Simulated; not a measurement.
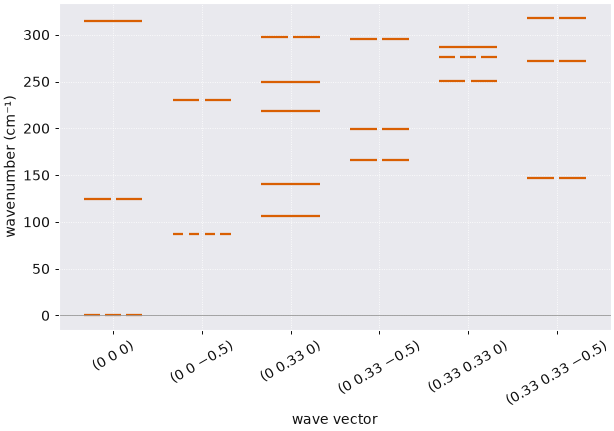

The picture above shows the phonon frequencies at several wave vectors (in fractions of the reciprocal vectors of the given cell). Imaginary frequencies are drawn as negative.

Computed with an electronic-structure code: harmonic phonon frequencies at the irreducible points of a q mesh with atoms at rest in the given cell, q in fractions of the reciprocal cell vectors, no long-range term at q = 0, imaginary frequencies are negative, the first points where there are many; plane waves with PAW datasets. Level: PBE, no spin polarisation.

For which of these solids was it computed?
A. CsH, Fm-3m (No. 225), 33.3 Å³/atom
B. NaCl, P6_3/mmc (No. 194), 28.0 Å³/atom
C. Li, P6_3/mmc (No. 194), 20.3 Å³/atom

Answer. C, Li: modes from 0.0 to 318.1 cm⁻¹. The others give: NaCl, modes from 0.0 to 183.8 cm⁻¹; CsH, modes from 0.0 to 664.0 cm⁻¹.

For Li, limits of the calculation: levels loosely converged; metal sensitive to the k mesh; vibrations at or below zero.

For NaCl, limits of the calculation: structure snapped to symmetry.

Run times: 3 timed runs behind this (PBE phonon) took 81 s to 4.7 min of wall time each, on one thread of Intel Xeon 6975P-C (Granite Rapids). Launch command: `dft run input.yaml --threads 1 --pin off --max-ram 2048MiB --backend cpu --events-out ev --progress --plain --runs-dir out`. The hosts were shared, and the program was a development build.
